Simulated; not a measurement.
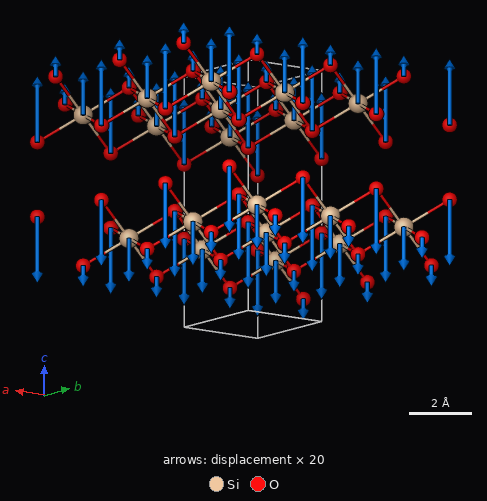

This is a relaxation of solid SiO2 (a generated structure, set up in P-3m1) (coarse preliminary run). The starting structure is drawn; blue arrows show the displacements (the part carried along by the change of the cell is left out), 20 times their true length.

The picture is a ball-and-stick view of the cell of the calculation, repeated 3 × 3 × 1 with one cell outlined, seen from a free direction.

Computed with DFT PBE+D3(BJ), scalar-relativistic, plane waves, PAW.

Input file:
```yaml
crystal:
  lattice:
    - [2.61238745, 0.0, 0.0]
    - [-1.30619372, 2.26239389, 0.0]
    - [0.0, 0.0, 8.76396406]
  atoms:
    - { symbol: Si, position: [0.66666667, 0.33333333, 0.75] }
    - { symbol: Si, position: [0.33333333, 0.66666667, 0.25] }
    - { symbol: O, position: [0.33333333, 0.66666667, 0.85109478] }
    - { symbol: O, position: [0.0, 0.0, 0.64890522] }
    - { symbol: O, position: [0.66666667, 0.33333333, 0.14890522] }
    - { symbol: O, position: [0.0, 0.0, 0.35109478] }
basis:
  ecutwfc: 420
kpoints:
  mp_grid: { grid: [6, 6, 2] }
hamiltonian:
  xc: pbe
  dispersion: d3bj
scf:
  occupations: { method: gaussian, width: 0.1 }
  lower_state_search: "off"
output:
  forces: true
  stress: true
  eigenvalues: true
relax:
  adjacent_minimum: "off"
  f_tol: 0.04
  max_steps: 70
  cell: { stress_tol: 0.4 }
```

Command:
```bash
dft run input.yaml --threads 1 --pin off --max-ram 2560MiB --backend cpu --events-out ev --progress --plain --runs-dir out
```

What happened in the run?

The largest moves relative to the cell, 0.12 Å, are those of O4 and O6. O4 goes along +c. Largest moves by element: O 0.12 Å, Si 0.08 Å. The volume changes by +14.0 %, with a = b 2.612 → 2.687 Å (+2.8 %), c 8.764 → 9.444 Å (+7.8 %). Near-neighbour distances that change, for instance: Si1–O3 1.749 → 1.801 Å. The space group stays P-3m1 (No. 164). After 7 accepted moves (10 points after the start) the energy has fallen by 66.9 meV per atom. Largest force component: 1.5 eV/Å at the start, 0.0026 eV/Å at the end. The pressure goes from 25.29 to 0.05 GPa. The SCF was repeated 3 times at an unchanged geometry on a basis and grid sized afresh for the cell, which shifted the energy by 8.6 meV per atom at most.

Cost: the PBE+D3(BJ) cell relaxation behind this (6 atoms in its input) took 7.5 s of wall time on one thread of Intel Xeon 6975P-C (Granite Rapids), with a peak memory of 0.34 GiB. The host was shared, and the program was a development build.
